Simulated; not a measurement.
SiB₉H₂N₉ (slab)

The calculation's input:

```
crystal:
  lattice:
    - [7.53, 0.0, 0.0]
    - [-3.765, 6.521171, 0.0]
    - [0.0, 0.0, 12.0]
  atoms:
    - { symbol: B, position: [0.0, 0.0, 0.0833333] }
    - { symbol: "N", position: [0.2222222, 0.1111111, 0.0833333] }
    - { symbol: B, position: [0.0, 0.3333333, 0.0833333] }
    - { symbol: "N", position: [0.2222222, 0.4444444, 0.0833333] }
    - { symbol: B, position: [0.0, 0.6666667, 0.0833333] }
    - { symbol: "N", position: [0.2222222, 0.7777778, 0.0833333] }
    - { symbol: B, position: [0.3333333, 0.0, 0.0833333] }
    - { symbol: "N", position: [0.5555556, 0.1111111, 0.0833333] }
    - { symbol: B, position: [0.3333333, 0.3333333, 0.0833333] }
    - { symbol: "N", position: [0.5555556, 0.4444444, 0.0833333] }
    - { symbol: B, position: [0.3333333, 0.6666667, 0.0833333] }
    - { symbol: "N", position: [0.5555556, 0.7777778, 0.0833333] }
    - { symbol: B, position: [0.6666667, 0.0, 0.0833333] }
    - { symbol: "N", position: [0.8888889, 0.1111111, 0.0833333] }
    - { symbol: B, position: [0.6666667, 0.3333333, 0.0833333] }
    - { symbol: "N", position: [0.8888889, 0.4444444, 0.0833333] }
    - { symbol: B, position: [0.6666667, 0.6666667, 0.0833333] }
    - { symbol: "N", position: [0.8888889, 0.7777778, 0.0833333] }
    - { symbol: Si, position: [0.5872388, 0.2021165, 0.2325] }
    - { symbol: H, position: [0.5132048, 0.0180438, 0.308] }
    - { symbol: H, position: [0.6612727, 0.3861893, 0.308] }
basis:
  ecutwfc: 420.0
kpoints:
  mp_grid: { grid: [2, 2, 1] }
hamiltonian:
  xc: pbe
  pseudopotentials: { kind: paw, paw: { folder: soft_1 } }
scf:
  occupations: { method: gaussian, width: 0.02 }
  lower_state_search: "off"
relax:
  f_tol: 0.03
  max_steps: 60
  adjacent_minimum: "off"
output:
  write_density: true
  write_potential: true
  elf: true
  volumetric_format: npy
```

Run with:

```sh
dft run input.yaml --threads 1 --pin off --max-ram 3072MiB --backend cpu --events-out ev --progress --plain --runs-dir out
```

The fields are those of the run's last geometry, not of the input's.

PAW files of the earlier set (soft_1).

All numbers below come from an electronic-structure code, DFT PBE, scalar-relativistic, plane waves, PAW.

Core electrons are frozen (PAW), and the valence fields are smoothed inside the atomic spheres.

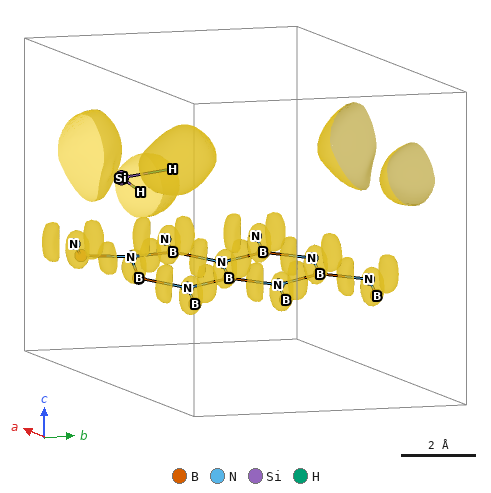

Figure 1. Isosurface of the ELF at 0.85 (yellow), seen at an oblique angle. Core shells and regions of very low density are left out. Sticks mark near contacts.

> Where are the electrons localised?

The surface consists of 27 regions between bonded B–N atoms (shared pairs), two regions around hydrogen nuclei and one lobe on Si, pointing away from the bonds (lone pairs), counted in one cell of 21 atoms. Counts are for one cell; the picture repeats the cell along the surface. Along the contacts the grid gives the following. B–N (1.44 Å): the ELF peaks at about 0.95 between the atoms: a polar covalent bond. Si–H (1.53 Å): the ELF climbs to about 1 towards the hydrogen, as it does in any bond to H (a covalent bond by its length).

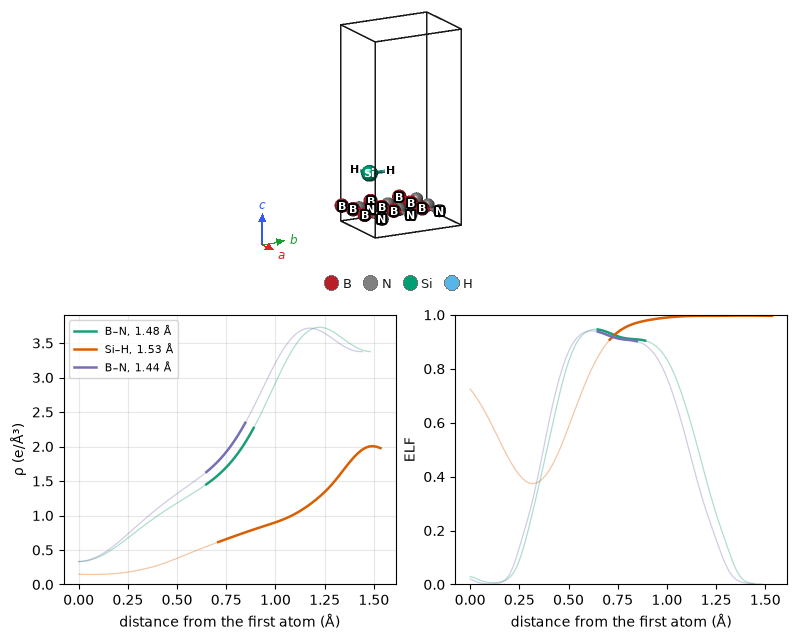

Figure 2. Valence electron density and ELF along straight lines between neighbouring atoms. Thin, pale parts lie inside the atomic spheres. The structure is drawn too.

> What kind of bonding do the profiles show?

B–N (1.48 Å): the density is about 1.7 e/Å³ at the midpoint; the ELF peaks at about 0.95 between the atoms, as expected for a polar covalent bond.
Si–H (1.53 Å): ρ at the midpoint is about 0.68 e/Å³; the ELF climbs to about 1 towards the hydrogen: a covalent bond by its length.
B–N (1.44 Å): ρ is about 1.8 e/Å³ halfway; the ELF peaks at about 0.95 between the atoms, as expected for a shared but strongly polarised pair.

> Does the calculation make it a metal, or give it a gap?

It is gapped, with a Kohn–Sham gap of 3.1 eV at the computed k-points, an upper bound to the gap of this method.

The PBE relaxation behind this (21 atoms in its input) took 2.5 min on one thread of Arm Neoverse V2, with a peak memory of 0.7 GiB. The host was shared with other jobs. The program was a development build.
